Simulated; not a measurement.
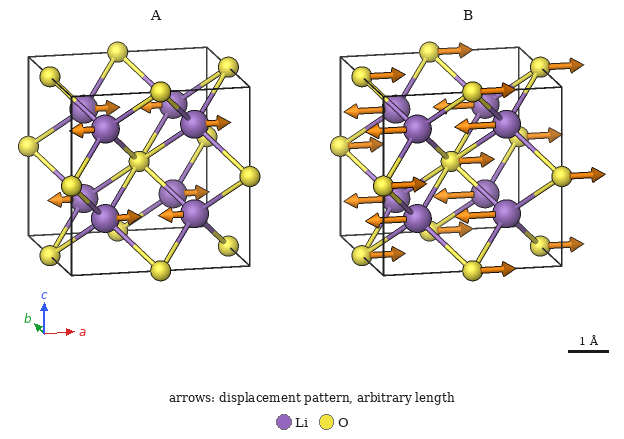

Modes of crystalline Li2O (a generated structure), space group Fm-3m (No. 225), at the zone centre (one member of each degenerate set). The orange arrows are the displacements of the atoms (eigenvector over the root of the mass), of arbitrary overall length and sign. A ball-and-stick model of the conventional cell (4 times the calculation's cell), seen slightly off an axis. Lengths and directions refer to the drawn axes.

The calculation used DFT PBE, scalar-relativistic, plane waves, PAW.

Frequencies are those without the non-analytic (LO–TO) term.

Q: Which are infrared-active and which Raman-active?

A: A is T₂g, Raman-active by symmetry (519 cm⁻¹). B is T₁u, infrared-active by symmetry (422 cm⁻¹). The crystal has a centre of inversion, so no mode is both.

The PBE phonon run behind this took 84 s of wall time on one thread of Arm Neoverse V2, with a peak memory of 0.6 GiB. The host was shared, and the program was a development build.
